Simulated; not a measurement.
## Si: single-point calculation

- system: Si (slab, 6 atoms in the cell)
- method: DFT, LDA, plane waves, PAW, no spin polarisation

Figures and captions count atoms from 1; the log counts them from 0 in places.

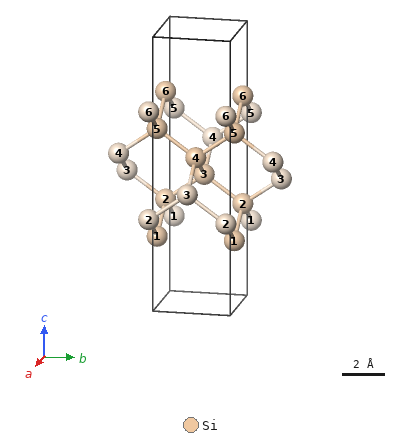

**Figure 1.** The structure as given in the input (ball-and-stick view of the cell of the calculation, with the vacuum cut short, seen slightly off an axis; neighbours outside the cell are drawn fainter; atoms are numbered from 1 in the order of the input). Near neighbours in the crystal (not all of them lie inside the picture): Si has 2 Si at 2.34 Å; Si has 4 Si at 2.34 Å.

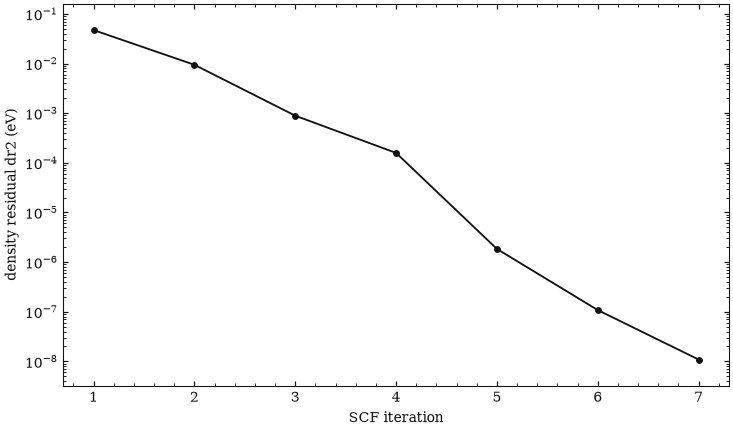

**Figure 2.** Convergence of the self-consistent field: density residual dr2 against the SCF iteration. The residual falls at every step.

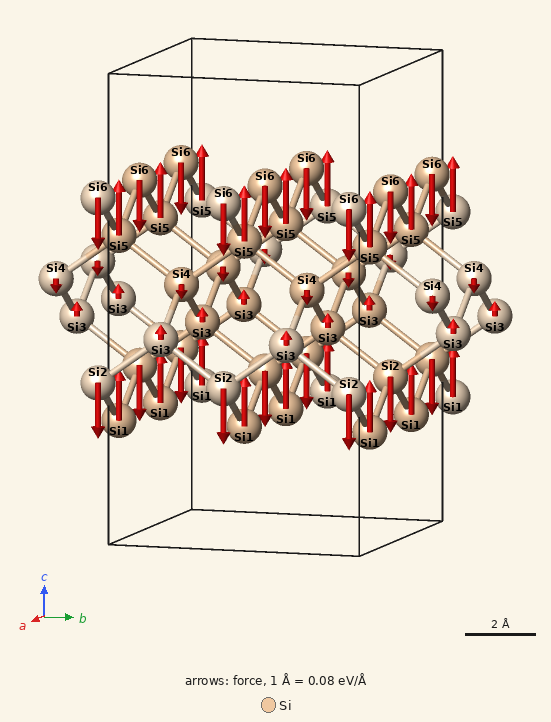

**Figure 3.** Forces on the atoms as red arrows (ball-and-stick view of the 2 × 2 repeat of the cell, with the vacuum cut short, seen slightly off an axis; neighbours outside the cell are drawn fainter; atoms are numbered from 1 in the order of the input). The largest act on Si2, Si5 (0.13 eV/Å); Si1, Si6 (0.12 eV/Å). The geometry is not a stationary point of this energy.

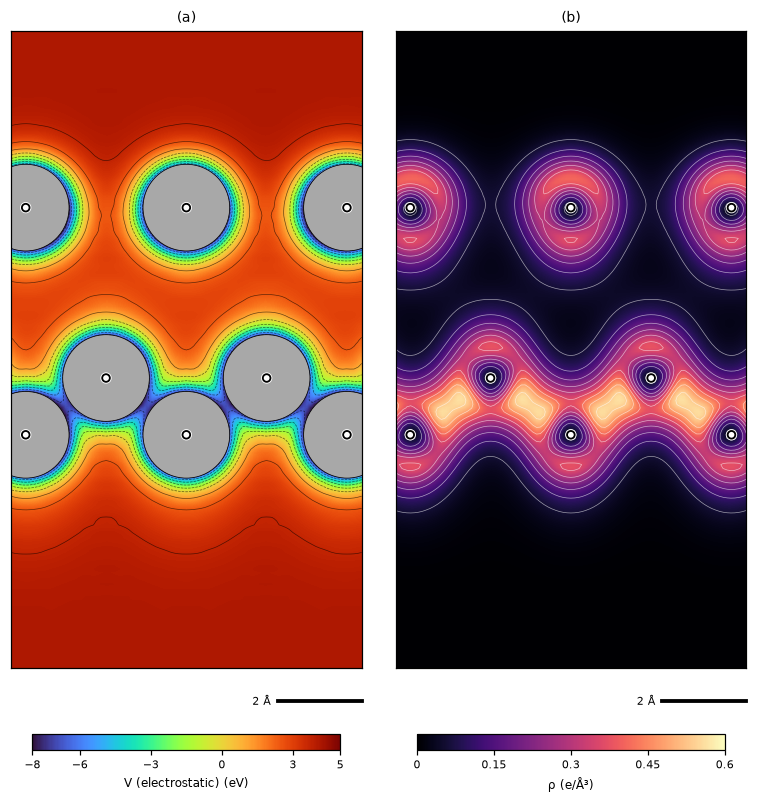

**Figure 4.** (a) electrostatic potential (local pseudopotential plus Hartree) felt by an electron; (b) valence electron density on the (100) plane of the calculation cell, a cut from vacuum to vacuum. Circles mark the nuclei in the plane (Si). Grey discs, where drawn, cover atomic cores. Si–Si (2.34 Å): ρ is about 0.55 e/Å³ halfway, a local maximum along the line. The density dies away to nearly zero in the vacuum. The fields are those of the smooth PAW valence density.

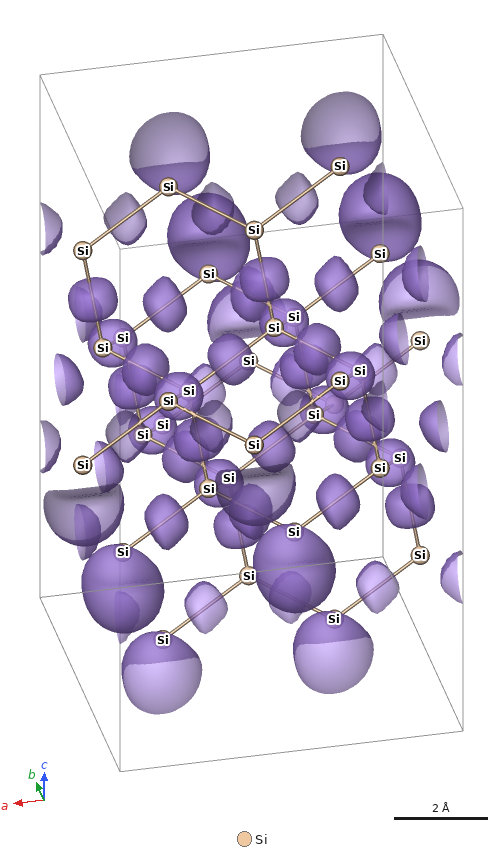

**Figure 5.** Isosurface of the electron localisation function at 0.85 (purple), seen at an oblique angle. Only the valence region is drawn (cores and ρ < 0.01 e/Å³ removed). Sticks mark near contacts. Counts are for one cell; the picture repeats the cell along the surface. Profiles from the grid: Si–Si (2.34 Å): the ELF peaks at about 0.95 between the atoms (a covalent bond).

The input and output of the run follow.

## Input file
```yaml
crystal:
  lattice:
    - [3.8197434381, 0.0, 0.0]
    - [0.0, 3.8197434381, 0.0]
    - [0.0, 0.0, 22.7524]
  atoms:
    - { symbol: Si, position: [0.75, 0.0, 0.3516109022] }
    - { symbol: Si, position: [0.25, 0.0, 0.4109665413] }
    - { symbol: Si, position: [0.25, 0.5, 0.4703221804] }
    - { symbol: Si, position: [0.75, 0.5, 0.5296778196] }
    - { symbol: Si, position: [0.75, 0.0, 0.5890334587] }
    - { symbol: Si, position: [0.25, 0.0, 0.6483890978] }
kpoints:
  mp_grid: { grid: [10, 10, 1] }
scf:
  occupations: { method: fermi_dirac, width: 0.15 }
hamiltonian:
  xc: lda
  pseudopotentials: { kind: paw }
output:
  forces: true
  stress: true
  eigenvalues: true
  populations: true
  write_density: true
  write_potential: true
  elf: true
  volumetric_format: npy
efield:
  axis: 3
  amplitude: 0
  dipole_correction: true
```

Launch command:
```bash
dft run input.yaml --threads 2 --pin off --max-ram 4096MiB --backend cpu --events-out ev --progress --plain --runs-dir out
```

## Log
```
band count auto-derived: 19 (N_el = 24.0; filled up to band 12; 18 by the electrons, moments and atoms)
Engine: dft, aarch64-unknown-linux-gnu
Pseudopotentials: kind: paw
Pseudopotential: Si, paw, valence charge 4, recommended cutoff 420 eV (normal), Si.paw
Functional definition: SPW92
  exchange = slater_x
  correlation = pw_c
Crystal: 6 atoms, lattice volume = 331.968 Å³
Basis set: ecut = 420 eV, 6509 PW (Γ)
Bands: 19, of which v1, the nominal top of the filled ones, is band 12 counted from 1 (11 counted from 0)
Symmetry: 4 space group operations
k-points: 36 of 100
Non-local potential: Si, projectors of the file, l = 0: 2, l = 1: 2, l = 2: 2
PAW form: soft (Blöchl's): semilocal exchange-correlation on the pseudo side does not see the compensation charge
PAW frozen core: Si, regenerated for the run's functional, and the local potential with it (the file was generated under x = pbe(κ = 0.804, μ = 0.2195149727645171), c = pbe(β = 0.06672455060314922))
PAW one-centre angular grid: Si, 110 points (default); XC on 64 Gauss nodes
Initial density: superposition of atomic densities (neutral atoms: chi_scale 0, normalization atom), corrected by the library's trained network
Initial wavefunctions: pseudopotential atomic-orbital guess
Functional: x = slater, c = lda
SCF iter   1: F=—  HF=-3647.800580 eV  |F-HF|=—  |Δ(HF+E_count)|=         —  Δρ=2.70e-3  dr2=4.71e-2  ethr=1.77e-3  p=-0.000 e·Å  D=-6.86e-15 V/Å  ΔV_dip=0.00 eV  dr2_dipole=2.21e-7  V_vac-E_F(+/−)=5.51/5.51 eV  ⟨swp⟩=9.1  Hψ=5206  notcnv=0
efield: sawtooth ramp at fractional position 0.9500 (placed from the atoms, in the widest stretch of the axis that holds none; the zero of the levels goes with the place), width 0.1000; the density the first Hamiltonian is built on has a dipole p = -0.000 e·Å; the dipole correction subtracts the counter field D = -6.86e-15 V/Å, which shifts the + side's vacuum level by +0.00 eV against the − side's; the planar-averaged density in the ramp window peaks in size at 3.7e-5 e/Å³
preconditioner: auto → LDOS  [metal: Δε(μ)=0.020 eV  Ē_g=7.242 eV  σ=0.150 eV  W_gap=0.03  n_scr=32 (ndim 8)  ℏωp=10.0 eV  f_vac=0.521  D(μ)=3.82/eV (n_scr^D=10)  β→1.0]
SCF iter   2: F=—  HF=-3647.794870 eV  |F-HF|=—  |Δ(HF+E_count)|=   5.71e-3  Δρ=6.64e-4  dr2=9.41e-3  ethr=1.96e-4  p=-0.000 e·Å  D=-1.22e-5 V/Å  ΔV_dip=0.00 eV  dr2_dipole=6.43e-8  V_vac-E_F(+/−)=5.50/5.50 eV  ⟨swp⟩=1.5  Hψ=1128  notcnv=0
SCF iter   3: F=—  HF=-3647.793980 eV  |F-HF|=—  |Δ(HF+E_count)|=   8.89e-4  Δρ=3.00e-4  dr2=8.88e-4  ethr=3.92e-5  p=0.000 e·Å  D=3.78e-7 V/Å  ΔV_dip=-0.00 eV  dr2_dipole=2.63e-8  V_vac-E_F(+/−)=5.49/5.49 eV  ⟨swp⟩=2.1  Hψ=1003  notcnv=0
SCF iter   4: F=—  HF=-3647.793847 eV  |F-HF|=—  |Δ(HF+E_count)|=   1.33e-4  Δρ=1.25e-4  dr2=1.58e-4  ethr=3.70e-6  p=-0.000 e·Å  D=-2.05e-7 V/Å  ΔV_dip=0.00 eV  dr2_dipole=1.43e-8  V_vac-E_F(+/−)=5.48/5.48 eV  ⟨swp⟩=2.7  Hψ=1202  notcnv=0
SCF iter   5: F=—  HF=-3647.793818 eV  |F-HF|=—  |Δ(HF+E_count)|=   2.89e-5  Δρ=1.70e-5  dr2=1.84e-6  ethr=6.57e-7  p=0.000 e·Å  D=4.17e-7 V/Å  ΔV_dip=-0.00 eV  dr2_dipole=7.59e-10  V_vac-E_F(+/−)=5.48/5.48 eV  ⟨swp⟩=2.5  Hψ=1150  notcnv=0
SCF iter   6: F=—  HF=-3647.793733 eV  |F-HF|=—  |Δ(HF+E_count)|=   8.56e-5  Δρ=3.48e-6  dr2=1.08e-7  ethr=7.65e-9  p=-0.000 e·Å  D=-2.01e-8 V/Å  ΔV_dip=0.00 eV  dr2_dipole=3.73e-12  V_vac-E_F(+/−)=5.48/5.48 eV  ⟨swp⟩=2.1  Hψ=1143  notcnv=0
SCF iter   7: F=-3647.793733 eV  HF=-3647.793733 eV  |F-HF|=2.24e-9  |Δ(HF+E_count)|=   1.98e-8  Δρ=1.17e-6  dr2=1.09e-8  ethr=4.17e-10  p=-0.000 e·Å  D=-2.94e-8 V/Å  ΔV_dip=0.00 eV  dr2_dipole=1.04e-12  V_vac-E_F(+/−)=5.48/5.48 eV  ⟨swp⟩=13.3  Hψ=5911  notcnv=0
SCF 1 converged in 7 iterations: F = -3647.793733 eV  dr2 = 1.09e-8
  greatest PAW one-centre occupation: 0.702 electrons in one spin orbital (limit 2), on the Si atom at site 5 (counted from 0), in its partial waves of l = 0
WARN: The output density's exchange-correlation potential varies sharply where the density is thin. Do not read a vacuum level from v_tot or v_xc, or from such a field of the output density. On a cell that repeats whose density bears no net charge and no dipole along the vacuum's axis use v_es (v_loc + v_h of the components); under efield.dipole_correction with no amplitude use v_es + v_field, which holds any external_charges[].barrier, or the levels of the report's work_function block, which leave it out; under a non-zero efield.amplitude the vacuum is tilted and has no level; on a cell that repeats and bears such a dipole with no correction it is tilted too, and efield.dipole_correction with no amplitude gives each side of its ramp a level where efield: is served; in a cell that repeats whose density bears a net charge (total_charge, or a fill off its count) it is curved and has none; of a slab under crystal.periodic whose density bears no net charge use v_es, which has a level on each side, short of where the two are joined; of another it falls or rises all the way out and has none; of a slab beside external_charges read slab_vacuum_level instead, which it has where they leave it neutral. The grid or the basis barely resolves most such structure, and the values can differ between equally converged runs; as a rule a tighter scf.convergence.dr2_threshold does not remove it. Where the density itself ripples (under the LDA too) a higher basis.ecutwfc lessens it. The files hold the spikes' plane waves up to the density's cutoff. Files: v_tot_of_output_density and the like, and their columns of v_z.tsv (output.write_potential); v_xc_of_output_density and the like, and their columns of v_comp_z.tsv (output.write_potential_components). Measured: with its Gaussian average of σ = 0.25 Å subtracted twice, the exchange-correlation potential is over 0.1 eV at 54 of the grid points where the equally averaged density (valence and model cores) is under 1e-3 e/Å³, and 0.182 eV at the most among them, at an averaged density of 2.5e-5 e/Å³. The input density's (outcome.potential() and, of a run that writes arrays, v_tot and v_xc) is over 0.1 eV, so measured, at 54 points of its own thin density, 0.181 eV at the most. See output.write_potential in the manual, Limitations
SCF converged after 7 iterations
Free energy (F): -3647.793733 eV
Harris-Foulkes:  -3647.793733 eV  (|F-HF|=2.24e-9)
Internal energy: -3647.516839 eV  (E = F + TS)
E sigma→0 (E₀):  -3647.655286 eV
Entropy (-TS):   -0.276894 eV (-46.149 meV/atom)
Fermi energy:    -1.356782 eV
Dipole field:    D = -0.000001 V/Å  (p = -0.000002 e·Å, saw-weighted, corrected)
Work function:   Φ+ = 5.4796 eV   Φ− = 5.4796 eV
Levels:          The Fermi level and band energies are counted from a zero that moves with the ramp; work functions are not
--- Per-component energies (eV) ---
  E_band       = -140.255887
  E_kinetic    = 234.721984
  E_local      = -5711.233678  (includes V_loc(G=0)·N_el)
  E_nonlocal   = 162.861000
  E_hartree    = 2732.771767
  E_xc         = -324.154439
  E_vxc        = -276.433206  (∫ρ·V_xc dr)
  E_paw        = -2915.254013  (= ΣΔE_a)
  E_vpaw       = -15.712525  (= ΣTr[D̂ρ^β])
  E_aug_tail   = 0.000036  (compensation charges beyond the density's cutoff)
  E_efield     = 0.000000  (sawtooth field / dipole correction)
  E_vefield    = 0.000000  (∫n·V_field dr)
  E_ewald      = 2172.264518
  E_core_change = 0.505984  (= ΣΔE_core)
  E_smearing   = -0.276894  (= −TS)
  E_closure    = 0.000000  (closes the sum)
  Σ components = -3647.793733   (vs F -3647.793733, Δ=0.00e0)
--- Forces (eV/Å), atoms counted from 1 ---
  atom   1  Si     0.00000000     0.00000000     0.12215239
  atom   2  Si     0.00000000     0.00000000    -0.13077426
  atom   3  Si     0.00000000     0.00000000     0.03529716
  atom   4  Si     0.00000000     0.00000000    -0.03529707
  atom   5  Si     0.00000000     0.00000000     0.13077547
  atom   6  Si     0.00000000     0.00000000    -0.12215237
  max |Σ_I F_I| component: 1.33e-6 eV/Å
--- Stress (GPa, compression-positive) ---
       -0.478824       0.000000       0.000000
        0.000000      -1.829239       0.000000
        0.000000       0.000000      -0.165370
  P = ⅓ Tr σ = -0.8245 GPa (-8.245 kbar)
--- Band table (eV; the first three rows and the last of 36) ---
  k-point 0: bands = ["-12.8222", "-11.5949", "-9.7769", "-7.4656", "-4.8182", "-3.6951", "-3.6664", "-2.6998", "-2.5095", "-2.1782", "-1.6174", "-0.9609", "-0.1925", "-0.1515", "0.3397", "0.8989", "1.2879", "1.3939", "2.1638"]
  k-point 1: bands = ["-12.7368", "-11.5210", "-9.7622", "-7.4199", "-5.0735", "-3.9087", "-3.6297", "-3.3340", "-2.6543", "-1.8354", "-1.6221", "-1.1805", "0.0367", "0.0631", "0.5154", "0.8221", "1.2287", "1.5711", "2.4542"]
  k-point 2: bands = ["-12.4837", "-11.3081", "-9.7573", "-7.3144", "-5.8238", "-4.4421", "-4.0479", "-3.4390", "-2.5284", "-1.7767", "-1.6546", "-1.5534", "-0.2455", "-0.0837", "0.3425", "1.2856", "1.5961", "2.5169", "2.5671"]
  k-point 35: bands = ["-8.9916", "-8.9916", "-8.8503", "-8.8503", "-7.9333", "-7.9333", "-4.6451", "-4.6451", "-4.3949", "-4.3949", "-1.9970", "-1.9970", "-1.9876", "-1.9876", "1.1712", "1.1712", "1.2721", "1.2721", "3.6686"]
--- Löwdin populations: 6 sites ---
  site symbol       q [e]
     0     Si      3.9548
     1     Si      3.9729
     2     Si      3.9291
     3     Si      3.9291
     4     Si      3.9729
     5     Si      3.9548
  spilling = 0.011929 (of n_electrons = 24.000000)
```

## File populations.tsv
```
# site	symbol	l	j	q
# orbitals = lowdin
# n_electrons = 24.000000
# spilling = 0.011929
0	Si	0_3S	-	1.564356
0	Si	1_3P	-	2.390482
1	Si	0_3S	-	1.196614
1	Si	1_3P	-	2.776325
2	Si	0_3S	-	1.220122
2	Si	1_3P	-	2.708952
3	Si	0_3S	-	1.220122
3	Si	1_3P	-	2.708952
4	Si	0_3S	-	1.196614
4	Si	1_3P	-	2.776325
5	Si	0_3S	-	1.564356
5	Si	1_3P	-	2.390483
```

## File rho_z.tsv
```
# z_ang	rho[e/angstrom^3]
# format = dft-planar-average/11
# lattice	3.819743438	0.000000000	0.000000000
# lattice	0.000000000	3.819743438	0.000000000
# lattice	0.000000000	0.000000000	22.752400000
# sites	6
# site	14	2.864807579	0.000000000	7.999991891
# site	14	0.954935860	0.000000000	9.350475134
# site	14	0.954935860	1.909871719	10.700958377
# site	14	2.864807579	1.909871719	12.051441623
# site	14	2.864807579	0.000000000	13.401924866
# site	14	0.954935860	0.000000000	14.752408109
0.000000	3.785801e-8
0.142203	-2.990123e-8
0.284405	3.602248e-8
0.426608	-2.643396e-8
0.568810	3.456895e-8
0.711013	-1.857339e-8
0.853215	3.065824e-8
0.995417	-6.711238e-9
1.137620	3.065726e-8
1.279823	1.418049e-8
1.422025	3.586176e-8
1.564228	4.613100e-8
1.706430	5.981991e-8
1.848633	1.082849e-7
1.990835	1.216556e-7
2.133038	2.202917e-7
2.275240	2.645172e-7
2.417442	4.589310e-7
2.559645	5.893554e-7
2.701847	9.407348e-7
2.844050	1.280092e-6
2.986253	1.986071e-6
3.128455	2.805587e-6
3.270657	4.195305e-6
3.412860	6.028287e-6
3.555063	8.970895e-6
3.697265	1.307955e-5
3.839468	1.923544e-5
3.981670	2.808511e-5
4.123873	4.135036e-5
4.266075	6.073517e-5
4.408278	8.911911e-5
4.550480	1.305995e-4
4.692683	1.917609e-4
4.834885	2.816819e-4
4.977088	4.129409e-4
5.119290	6.046283e-4
5.261493	8.851388e-4
5.403695	1.295370e-3
5.545898	1.891101e-3
5.688100	2.753941e-3
5.830303	4.001746e-3
5.972505	5.800142e-3
6.114707	8.368655e-3
6.256910	1.200602e-2
6.399113	1.711005e-2
6.541315	2.417397e-2
6.683518	3.372276e-2
6.825720	4.621872e-2
6.967923	6.182304e-2
7.110125	7.993637e-2
7.252327	9.854792e-2
7.394530	1.145788e-1
7.536733	1.260831e-1
7.678935	1.339397e-1
7.821138	1.410514e-1
7.963340	1.502804e-1
8.105543	1.630967e-1
8.247745	1.791457e-1
8.389948	1.961756e-1
8.532150	2.103184e-1
8.674352	2.174214e-1
8.816555	2.157263e-1
8.958758	2.075086e-1
9.100960	1.975387e-1
9.243163	1.903714e-1
9.385365	1.888522e-1
9.527568	1.936241e-1
9.669770	2.030570e-1
9.811973	2.134896e-1
9.954175	2.201406e-1
10.096378	2.193652e-1
10.238580	2.112323e-1
10.380783	1.995440e-1
10.522985	1.892887e-1
10.665188	1.843540e-1
10.807390	1.865089e-1
10.949593	1.950767e-1
11.091795	2.070249e-1
11.233998	2.175658e-1
11.376200	2.218035e-1
11.518403	2.175658e-1
11.660605	2.070249e-1
11.802808	1.950767e-1
11.945010	1.865089e-1
12.087213	1.843540e-1
12.229415	1.892888e-1
12.371617	1.995440e-1
12.513820	2.112323e-1
12.656023	2.193652e-1
12.798225	2.201406e-1
12.940428	2.134896e-1
13.082630	2.030570e-1
13.224833	1.936241e-1
13.367035	1.888522e-1
13.509238	1.903714e-1
13.651440	1.975387e-1
13.793643	2.075086e-1
13.935845	2.157263e-1
14.078048	2.174214e-1
14.220250	2.103184e-1
14.362452	1.961755e-1
14.504655	1.791457e-1
14.646858	1.630967e-1
14.789060	1.502804e-1
14.931263	1.410514e-1
15.073465	1.339397e-1
15.215668	1.260831e-1
15.357870	1.145789e-1
15.500073	9.854793e-2
15.642275	7.993638e-2
15.784478	6.182304e-2
15.926680	4.621872e-2
16.068883	3.372276e-2
16.211085	2.417398e-2
16.353288	1.711005e-2
16.495490	1.200602e-2
16.637692	8.368657e-3
16.779895	5.800144e-3
16.922098	4.001748e-3
17.064300	2.753943e-3
17.206502	1.891102e-3
17.348705	1.295371e-3
17.490908	8.851395e-4
17.633110	6.046288e-4
17.775313	4.129414e-4
17.917515	2.816823e-4
18.059718	1.917611e-4
18.201920	1.305997e-4
18.344123	8.911932e-5
18.486325	6.073534e-5
18.628528	4.135043e-5
18.770730	2.808511e-5
18.912933	1.923549e-5
19.055135	1.307960e-5
19.197337	8.970884e-6
19.339540	6.028225e-6
19.481742	4.195283e-6
19.623945	2.805599e-6
19.766148	1.986048e-6
19.908350	1.280033e-6
20.050553	9.407038e-7
20.192755	5.893738e-7
20.334958	4.589269e-7
20.477160	2.644803e-7
20.619363	2.202636e-7
20.761565	1.216811e-7
20.903768	1.082954e-7
21.045970	5.979844e-8
21.188173	4.610215e-8
21.330375	3.588483e-8
21.472577	1.419890e-8
21.614780	3.064461e-8
21.756983	-6.742305e-9
21.899185	3.067312e-8
22.041388	-1.855000e-8
22.183590	3.456241e-8
22.325793	-2.646523e-8
22.467995	3.602735e-8
22.610198	-2.987331e-8
```

## Key numbers

| quantity | value |
| --- | --- |
| outcome | converged |
| electrons treated | 24 |
| free energy | −3647.7937 eV |
| Fermi energy | −1.357 eV |
| largest force (length of the vector) | 0.131 eV/Å |
| hardware | 2 threads of Arm Neoverse V1, 24 GiB of memory available, shared host |
| wall time | 17 s (CPU time 33 s) |
| peak memory | 0.52 GiB |

## Notes

Settings noted for this run: kpoints.mp_grid.grid = [10, 10, 1], scf.occupations.method = "fermi_dirac", scf.occupations.width = 0.15. The program warns: the exchange-correlation potential is rough where the density is thin.
